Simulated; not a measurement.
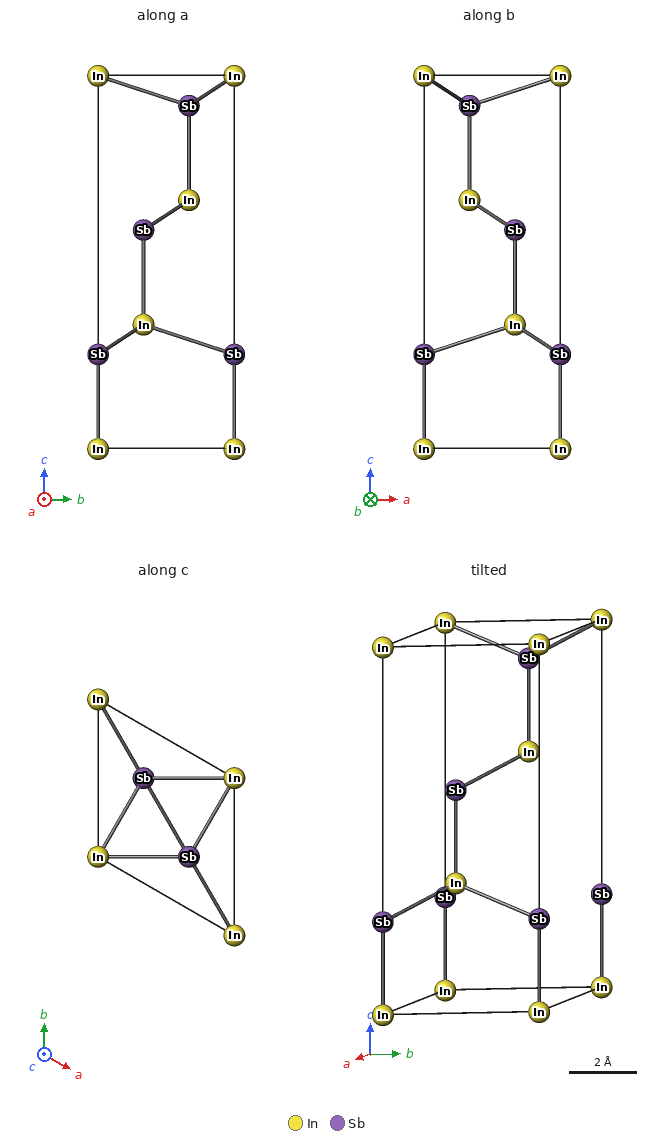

The figure gives a ball-and-stick picture of the atoms, viewed along the a axis, along the b axis, along the c axis and slightly off an axis. The wireframe shows the conventional unit cell.

Lattice parameters: a = 4.7307 Å, b = 4.7307 Å, c = 11.2207 Å, α = 90.000°, β = 90.000°, γ = 120.000°.

Question: Transcribe the picture into a CIF with its space group and independent sites, with free fractional coordinates to two decimals.

Answer:
```cif
data_structure
_symmetry_space_group_name_H-M 'R 3 m :H'
_symmetry_Int_Tables_number 160
_cell_length_a 4.7307
_cell_length_b 4.7307
_cell_length_c 11.2207
_cell_angle_alpha 90.000
_cell_angle_beta 90.000
_cell_angle_gamma 120.000
_cell_volume 217.47
loop_
_atom_site_label
_atom_site_type_symbol
_atom_site_symmetry_multiplicity
_atom_site_Wyckoff_symbol
_atom_site_fract_x
_atom_site_fract_y
_atom_site_fract_z
_atom_site_occupancy
In1 In 3 a 0.3333 0.6667 0.66 1
Sb1 Sb 3 a 0.3333 0.6667 0.92 1
```

It derives from a structure type filled with these elements by a generator (whether the compound takes this form wasn't checked). The cell was then strained or its atoms displaced on purpose. It was run through an electronic-structure code as a DFT input.

Time and hardware: the r2SCAN single point behind this (2 atoms in its input) took 5.7 s on 2 threads (processor not recorded). The program was a development build.
